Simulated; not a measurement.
**Co: geometry relaxation (part 2 of 2)**

Continued. System: Co (P6₃/mmc, 2 atoms in the cell). Method: DFT, LDA, PAW with the program's default frozen-core files, scalar-relativistic, spin-polarised; cutoff 420 eV, 23×23×12 k-mesh, Fermi–Dirac smearing of 0.05 eV, collinear spins. The structure was built on a prototype by a generator; it need not be a known phase. Its volume is 0.50 times that of the source entry. It belongs to a series of runs on one base structure; here: hcp relaxed under pressure, PAW files.

**Output, continued**
```
SCF iter   1: F=—  HF=-10111.479776 eV  |F-HF|=—  |Δ(HF+E_count)|=         —  Δρ=1.15e-4 (↑1.15e-4 ↓1.11e-4)  dr2=4.17e-7  dr2_m=6.85e-7  M=-0.000 μB ∫|m|=0.000 μB  β_m=0.65  ethr=1.23e-9  ⟨swp⟩=2.1  Hψ=87451  notcnv=0
preconditioner: auto → none  [metal: Δε(μ)=0.000 eV  Ē_g=40.610 eV  σ=0.050 eV  W_gap=0.00  n_scr=2 (ndim 8)  ℏωp=64.0 eV  f_vac=0.000  D(μ)=1.81/eV (n_scr^D=34)]
SCF iter   2: F=—  HF=-10111.479791 eV  |F-HF|=—  |Δ(HF+E_count)|=   1.57e-5  Δρ=5.41e-5 (↑3.53e-5 ↓5.41e-5)  dr2=8.03e-8  dr2_m=1.36e-7  M=-0.000 μB ∫|m|=0.000 μB  β_m=0.65  ethr=1.23e-9  ⟨swp⟩=2.0  Hψ=31708  notcnv=0
SCF iter   3: F=—  HF=-10111.479798 eV  |F-HF|=—  |Δ(HF+E_count)|=   6.92e-6  Δρ=4.38e-5 (↑2.52e-5 ↓4.38e-5)  dr2=2.06e-7  dr2_m=1.67e-8  M=-0.000 μB ∫|m|=0.000 μB  β_m=0.82  ethr=2.36e-10  ⟨swp⟩=2.0  Hψ=31406  notcnv=0
SCF iter   4: F=—  HF=-10111.479800 eV  |F-HF|=—  |Δ(HF+E_count)|=   2.03e-6  Δρ=2.64e-5 (↑2.64e-5 ↓2.09e-5)  dr2=8.21e-8  dr2_m=9.39e-10  M=-0.000 μB ∫|m|=0.000 μB  β_m=0.72  ethr=2.36e-10  ⟨swp⟩=2.2  Hψ=32098  notcnv=0
SCF iter   5: F=-10111.479801 eV  HF=-10111.479801 eV  |F-HF|=1.37e-8  |Δ(HF+E_count)|=   4.70e-7  Δρ=1.06e-5 (↑9.69e-6 ↓1.06e-5)  dr2=2.01e-8  dr2_m=2.19e-11  M=-0.000 μB ∫|m|=0.000 μB  ethr=2.36e-10  ⟨swp⟩=2.9  Hψ=66263  notcnv=0
the starting moments were not kept: the SCF closed with an absolute magnetisation of 4.0e-6 μB, where they sum to 3.4 μB in size (2 sites). That is at most 0.1 of that sum. Measured as dr2_m measures the in/out step, that magnetisation stands 2.6e-11 eV from none, at or under the dr2_threshold of 2.0e-7 eV: it is no larger than a step whose dr2_m would equal this threshold.
SCF 4 converged in 5 iterations: F = -10111.479801 eV  dr2 = 2.01e-8
relax step   4: F+E_penalty+E_count = -10111.47980066 eV  Δ(F+E_penalty+E_count) = -2.219e-2 eV  max|allowed force component| = 1.503e-17 eV/Å  Δτ_max = 0.0000 Å  P = +870.003 GPa  Ω = 10.095 Å³  energy of the carried Pulay correction = -2.175e-5 eV  (5 SCF iters, dr2 threshold 2.00e-7 eV, accepted)
Initial wavefunctions: pseudopotential atomic-orbital guess (no wavefunctions were taken with the density)
iter 1 solved again at ethr=7.40e-9 eV; its pass at ethr=3.10e-3 eV (dr2=2.52e-6 eV) is discarded
SCF iter   1: F=—  HF=-10111.479813 eV  |F-HF|=—  |Δ(HF+E_count)|=         —  Δρ=1.81e-5 (↑1.77e-5 ↓1.81e-5)  dr2=2.49e-8  dr2_m=5.19e-11  M=-0.000 μB ∫|m|=0.000 μB  β_m=0.65  ethr=7.40e-9  ⟨swp⟩=4.3  Hψ=136406  notcnv=0
preconditioner: auto → none  [metal: Δε(μ)=0.000 eV  Ē_g=40.614 eV  σ=0.050 eV  W_gap=0.00  n_scr=2 (ndim 8)  ℏωp=64.0 eV  f_vac=0.000  D(μ)=1.81/eV (n_scr^D=34)]
SCF iter   2: F=—  HF=-10111.479813 eV  |F-HF|=—  |Δ(HF+E_count)|=   1.29e-7  Δρ=3.68e-6 (↑3.68e-6 ↓3.53e-6)  dr2=7.62e-10  dr2_m=1.43e-11  M=-0.000 μB ∫|m|=0.000 μB  β_m=0.54  ethr=7.31e-11  ⟨swp⟩=2.4  Hψ=30458  notcnv=0
SCF iter   3: F=—  HF=-10111.479813 eV  |F-HF|=—  |Δ(HF+E_count)|=   3.08e-8  Δρ=3.22e-6 (↑2.86e-6 ↓3.22e-6)  dr2=1.72e-9  dr2_m=3.74e-12  M=-0.000 μB ∫|m|=0.000 μB  β_m=0.52  ethr=2.24e-12  ⟨swp⟩=2.2  Hψ=31573  notcnv=0
SCF iter   4: F=—  HF=-10111.479813 eV  |F-HF|=—  |Δ(HF+E_count)|=   7.64e-9  Δρ=9.24e-7 (↑8.02e-7 ↓9.24e-7)  dr2=1.21e-10  dr2_m=1.58e-12  M=-0.000 μB ∫|m|=0.000 μB  β_m=0.76  ethr=2.24e-12  ⟨swp⟩=2.0  Hψ=31286  notcnv=0
SCF iter   5: F=-10111.479813 eV  HF=-10111.479813 eV  |F-HF|=1.27e-10  |Δ(HF+E_count)|=   8.75e-9  Δρ=9.63e-7 (↑9.61e-7 ↓9.63e-7)  dr2=1.78e-10  dr2_m=2.55e-16  M=-0.000 μB ∫|m|=0.000 μB  ethr=1.00e-12  ⟨swp⟩=2.5  Hψ=62176  notcnv=0
the starting moments were not kept: the SCF closed with an absolute magnetisation of 1.2e-8 μB, where they sum to 3.4 μB in size (2 sites). That is at most 0.1 of that sum. Measured as dr2_m measures the in/out step, that magnetisation stands 2.5e-16 eV from none, at or under the dr2_threshold of 1.5e-9 eV: it is no larger than a step whose dr2_m would equal this threshold.
SCF 5 converged in 5 iterations: F = -10111.479813 eV  dr2 = 1.78e-10
relax step   5: F+E_penalty+E_count = -10111.47981326 eV  Δ(F+E_penalty+E_count) = -1.260e-5 eV  max|allowed force component| = 1.532e-17 eV/Å  Δτ_max = 0.0000 Å  P = +870.002 GPa  Ω = 10.095 Å³  stress off target by 1.77e-2 GPa  SCF on the basis re-selected at this cell (its energy is not comparable with the rows above)  (5 SCF iters)
```

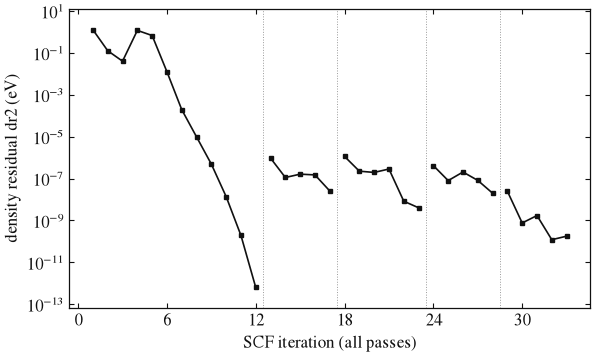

**Figure 1.** Convergence of the self-consistent field: density residual dr2 against the SCF iteration. The dotted lines part the SCF passes of the relaxation: geometry steps, rejected trials and re-solves on a re-selected basis. The 5 passes take 5 to 12 iterations each, 33 in all.

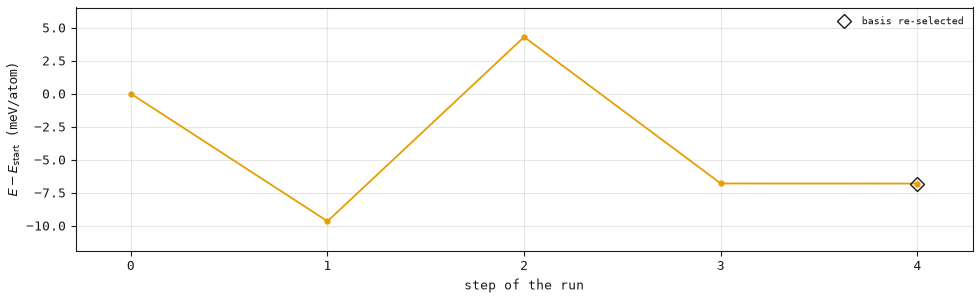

**Figure 2.** Progress of the relaxation, step by step (the first geometry is step 0 here and step 1 in the log). After 3 geometry steps the energy has fallen by 6.8 meV per atom. All forces vanish by symmetry, so only the cell relaxes. The pressure goes from 870.85 to 870.00 GPa. No atom moves by more than 0.005 Å relative to the cell. The space group stays P6_3/mmc (No. 194). A last SCF at the same geometry on a re-selected plane-wave basis shifts the energy by next to nothing (0.0 meV per atom). (Atoms are counted from 1 in the order of the input.)

```
basis re-selected at this cell: Δ(F+E_penalty+E_count) = -1.260e-5 eV, ΔP = -0.000 GPa vs the last step (what re-selecting the basis moved, of the pressure what is left beyond the Pulay correction that the steps carried, after the strain that the cell walked since its last selection, with what the two solves' SCF thresholds leave and, on support functions, any second-order correction that the steps lacked; it is no measure of the basis error at this ecutwfc). This SCF's stress stands 1.77e-2 GPa from its target on what of the cell is left free (relax.cell.stress_tol is 4.35e-1 GPa) and its largest allowed force component is 1.53e-17 eV/Å (relax.f_tol is 5.00e-3 eV/Å): within both
SCF converged after 5 iterations
Magnetization: -0.0000 μB (17.0000 up, 17.0000 down)
Absolute magnetization: 0.0000 μB (∫|ρ↑−ρ↓|, with the PAW one-centre terms)
Spin contamination: 0.0000 ħ² per cell (⟨S²⟩ above its minimum at these occupations)
Per-site moments (μB) at R_I (Å): [(-5.361864758491711e-9, 0.7927755477206961), (-5.361864503885943e-9, 0.7927755477206961)]
Free energy (F): -10111.479813 eV
Harris-Foulkes:  -10111.479813 eV  (|F-HF|=1.27e-10)
Internal energy: -10111.464799 eV  (E = F + TS)
E sigma→0 (E₀):  -10111.472306 eV
Entropy (-TS):   -0.015014 eV (-7.507 meV/atom)
Fermi energy:    44.349788 eV
--- Per-component energies (eV) ---
  E_band       = 286.849791
  E_kinetic    = 983.475223
  E_local      = -3398.765923  (includes V_loc(G=0)·N_el)
  E_nonlocal   = 992.648728
  E_hartree    = 1613.899724
  E_xc         = -334.492240
  E_vxc        = -434.631690  (∫ρ·V_xc dr)
  E_paw        = -2962.486017  (= ΣΔE_a)
  E_vpaw       = -1083.677194  (= ΣTr[D̂ρ^β])
  E_aug_tail   = 0.000115  (compensation charges beyond the density's cutoff)
  E_ewald      = -7006.580910
  E_core_change = 0.836501  (= ΣΔE_core)
  E_smearing   = -0.015014  (= −TS)
  E_closure    = -0.000000  (closes the sum)
  Σ components = -10111.479813   (vs F -10111.479813, Δ=0.00e0)
--- Forces (eV/Å), atoms counted from 1 ---
  atom   1  Co     0.00000000     0.00000000     0.00000000
  atom   2  Co    -0.00000000    -0.00000000    -0.00000000
  max |Σ_I F_I| component: 2.31e-18 eV/Å
--- Stress (GPa, compression-positive) ---
      869.994537       0.000000       0.000000
        0.000000     869.994537      -0.000000
        0.000000      -0.000000     870.017677
  P = ⅓ Tr σ = 870.0022 GPa (8700.022 kbar)
--- Band table (eV; the first three rows and the last of 784) ---
  k-point 0 ↑: bands = ["-53.4784", "-52.0466", "-18.4963", "-15.0346", "-15.0346", "-14.5662", "-14.5662", "-14.5618", "30.5118", "32.7444", "38.6130", "38.6926", "38.6926", "39.8014", "39.8014", "41.0073", "41.0073", "44.4971", "44.4971", "44.7938", "60.8297", "70.7504", "75.7163"]
  k-point 1 ↑: bands = ["-53.4546", "-52.0716", "-18.4326", "-15.0267", "-15.0267", "-14.6331", "-14.5742", "-14.5742", "30.6480", "32.7962", "38.5543", "38.6343", "38.6343", "39.7342", "39.7342", "41.1507", "41.1507", "44.4321", "44.4974", "44.4974", "61.2587", "70.5418", "75.9462"]
  k-point 2 ↑: bands = ["-53.3843", "-52.1453", "-18.2451", "-15.0035", "-15.0035", "-14.8411", "-14.5978", "-14.5978", "31.0430", "32.9435", "38.3919", "38.5094", "38.5094", "39.5500", "39.5500", "41.5247", "41.5247", "43.4672", "44.4824", "44.4824", "62.4201", "70.0879", "75.4309"]
  k-point 391 ↓: bands = ["-51.7897", "-51.7897", "-17.6423", "-17.6423", "-16.8003", "-16.8003", "-15.1860", "-15.1860", "35.0165", "35.0165", "35.7687", "35.7687", "38.5277", "38.5277", "40.9520", "40.9520", "44.6971", "44.6971", "56.7358", "56.7358", "59.5473", "59.5473", "65.4153"]
--- Relaxed structure (4 steps of the walk, 4 accepted, 1 SCFs on fresh bases) ---
  F+E_penalty+E_count = -10111.47981326 eV   max|allowed force component| = 1.532e-17 eV/Å   (the final SCF, on the basis selected at the relaxed cell)
  cell:  # Å, volume = 10.0953 Å³
    - [1.9290605746336804, -2.8846919823603678e-11, 5.1262517896915835e-31]
    - [-0.9645302872918581, 1.6706154630861978, -2.9647876316354315e-20]
    - [1.1148085120631793e-33, -5.545975836437549e-20, 3.132537807509615]
  atoms:
    - { symbol: Co, position: [0.33333333333333326, 0.6666666666666667, 0.25] }
    - { symbol: Co, position: [0.6666666666666665, 0.3333333333333333, 0.75] }
```

**Trajectory as extended XYZ (Å, eV, eV/Å), 5 frames, from step=1 to step=5**
```
2
Lattice="1.9304 0.0000 0.0000 -0.9652 1.6718 0.0000 0.0000 0.0000 3.1273" Properties=species:S:1:pos:R:3:forces:R:3 step=1 energy=-10111.46620 pressure_GPa=870.85
Co    0.0000    1.1145    0.7818    0.0000   0.0000   0.0000
Co    0.9652    0.5573    2.3455    0.0000   0.0000   0.0000
2
Lattice="1.9298 0.0000 0.0000 -0.9649 1.6713 0.0000 0.0000 0.0000 3.1304" Properties=species:S:1:pos:R:3:forces:R:3 step=2 energy=-10111.48552 pressure_GPa=869.69
Co    0.0000    1.1142    0.7826    0.0000   0.0000   0.0000
Co    0.9649    0.5571    2.3478    0.0000   0.0000   0.0000
2
Lattice="1.9287 0.0000 0.0000 -0.9643 1.6703 0.0000 0.0000 0.0000 3.1326" Properties=species:S:1:pos:R:3:forces:R:3 step=3 energy=-10111.45761 pressure_GPa=871.30
Co    0.0000    1.1135    0.7831    0.0000   0.0000   0.0000
Co    0.9643    0.5568    2.3494    0.0000   0.0000   0.0000
2
Lattice="1.9291 0.0000 0.0000 -0.9645 1.6706 0.0000 0.0000 0.0000 3.1325" Properties=species:S:1:pos:R:3:forces:R:3 step=4 energy=-10111.47980 pressure_GPa=870.00
Co    0.0000    1.1137    0.7831    0.0000   0.0000   0.0000
Co    0.9645    0.5569    2.3494    0.0000   0.0000   0.0000
2
Lattice="1.9291 0.0000 0.0000 -0.9645 1.6706 0.0000 0.0000 0.0000 3.1325" Properties=species:S:1:pos:R:3:forces:R:3 step=5 energy=-10111.47981 pressure_GPa=870.00
Co    0.0000    1.1137    0.7831    0.0000   0.0000   0.0000
Co    0.9645    0.5569    2.3494    0.0000   0.0000   0.0000
```

The run was set up as follows.

**Input file**
```yaml
crystal:
  lattice:
    - [1.9304378753, 0.0, 0.0]
    - [-0.9652189376, 1.6718082404, 0.0]
    - [0.0, 0.0, 3.1273093579]
  atoms:
    - { symbol: Co, position: [0.3333333333, 0.6666666667, 0.25], spin: 1.7 }
    - { symbol: Co, position: [0.6666666667, 0.3333333333, 0.75], spin: 1.7 }
magnetization:
  spin_polarized: true
kpoints:
  mp_grid: { grid: [23, 23, 12] }
scf:
  occupations: { method: fermi_dirac, width: 0.05 }
hamiltonian:
  xc: lda
  pseudopotentials: { kind: paw }
output:
  forces: true
  stress: true
  eigenvalues: true
relax:
  f_tol: 0.005
  max_steps: 40
  cell: { p_target: 870.0, stress_tol: 0.435 }
```

Launched with:
```bash
dft run input.yaml --threads 2 --pin off --max-ram 7168MiB --backend cpu --events-out ev --progress --plain --runs-dir out
```

**Key numbers**

- outcome: converged
- space group (tolerance 0.01 Å): P6₃/mmc (194)
- electrons treated: 34
- free energy: −10111.4798 eV
- Fermi energy: 44.350 eV
- net moment of the cell: 0.00 μB
- integrated absolute moment: 0.00 μB
- pressure: 870.00 GPa
- final volume: 10.10 Å³
- largest force (length of the vector) at the end: under 0.001 eV/Å
- final cell: a = 1.929 Å, b = 1.929 Å, c = 3.133 Å, α = 90.00°, β = 90.00°, γ = 120.00°
- hardware: 2 threads of Arm Neoverse V2, 112 GiB of memory available, shared host
- wall time: 34 s (CPU time 66 s)
- peak memory: 0.47 GiB

The program warns: starting moments were lost or changed. The cell was relaxed to the target pressure of the input; what is minimised is then the enthalpy E + pV.
